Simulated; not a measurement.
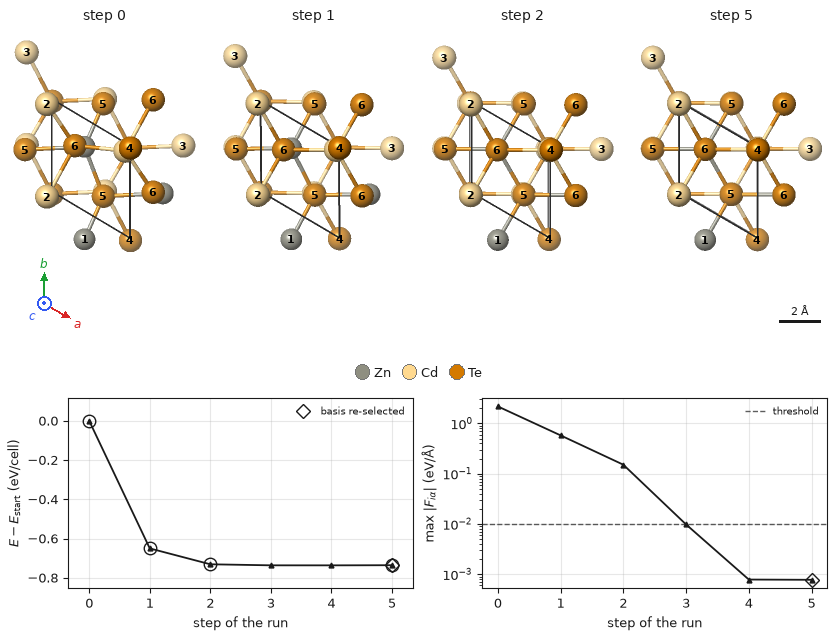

Frames of a relaxation of crystalline ZnCd2Te3 (built on the MnCd2Te3-156 type type), marked on the history of the run. A ball-and-stick model of the cell of the calculation, seen along the c axis.

Case: shaken.

Level of theory: DFT, PBEsol, plane waves, PAW. (plane-wave cutoff 420 eV; k-point mesh 6 × 6 × 2; occupations fermi dirac; smearing width 0.05 eV; no spin polarisation; cell and atoms relaxed; force threshold 0.01 eV/Å; at most 120 steps)

**Describe the path.**

The energy falls by 0.736 eV per cell of the calculation in 4 accepted moves (5 points after the start). Largest force component: 2.2 eV/Å at the start, 0.00078 eV/Å at the end. The pressure goes from 0.53 to 0.00 GPa. At 1 point the geometry stayed and the basis and grid were re-selected for the new cell (energy shift of 0.7 meV per cell of the calculation at most each time). Zn1 moves most relative to the cell: 0.35 Å in a general direction near [−3 −2 0]. Largest moves by element: Zn 0.35 Å, Cd 0.30 Å, Te 0.21 Å. Cell: a 4.497 → 4.485 Å (−0.3 %), b 4.564 → 4.484 Å (−1.7 %), c 11.099 → 11.037 Å (−0.6 %), α 89.4° → 90.0°, β 90.4° → 90.0°, γ 120.8° → 120.0°. Volume −1.8 %. Near-neighbour distances that change, for instance: Zn1–Te5 2.373 → 2.700 Å, Cd2–Te4 3.075 → 2.794 Å, Zn1–Te5 (another image) 2.975 → 2.701 Å, Cd2–Te6 3.034 → 2.782 Å. Bond angles that change, for instance: Te5–Zn1–Te5 130.1° → 112.3°, Zn1–Te5–Zn1 130.1° → 112.3°, Te5–Zn1–Te6 89.4° → 106.5°. The space group (tolerance 0.01 Å) goes from P1 (No. 1) to P3m1 (No. 156). Cost: 71 s on 2 threads of Intel(R) Xeon(R) 6975P-C (Granite Rapids), with other jobs on the host, peak memory 0.71 GiB. From step 0 to 1: Cd and Te atoms move most (0.19 Å), volume −2.6 %, energy −0.650 eV per cell of the calculation. From step 1 to 2: Zn1 moves most (0.19 Å), volume +0.8 %, energy −80.9 meV per cell of the calculation. From step 2 to 5: Cd2 moves most (0.05 Å), energy −4.7 meV per cell of the calculation.

| step | E − E(0), meV/atom | largest force component, eV/Å | pressure, GPa | volume, Å³/atom | note |
| --- | --- | --- | --- | --- | --- |
| 0 | 0.00 | 2.1830 | 0.53 | 32.621 |  |
| 1 | -108.36 | 0.5796 | 0.33 | 31.760 |  |
| 2 | -121.84 | 0.1512 | 0.05 | 32.012 |  |
| 3 | -122.73 | 0.0098 | 0.03 | 32.007 |  |
| 4 | -122.75 | 0.0008 | 0.00 | 32.033 |  |
| 5 | -122.62 | 0.0008 | 0.00 | 32.033 | same geometry, new basis |
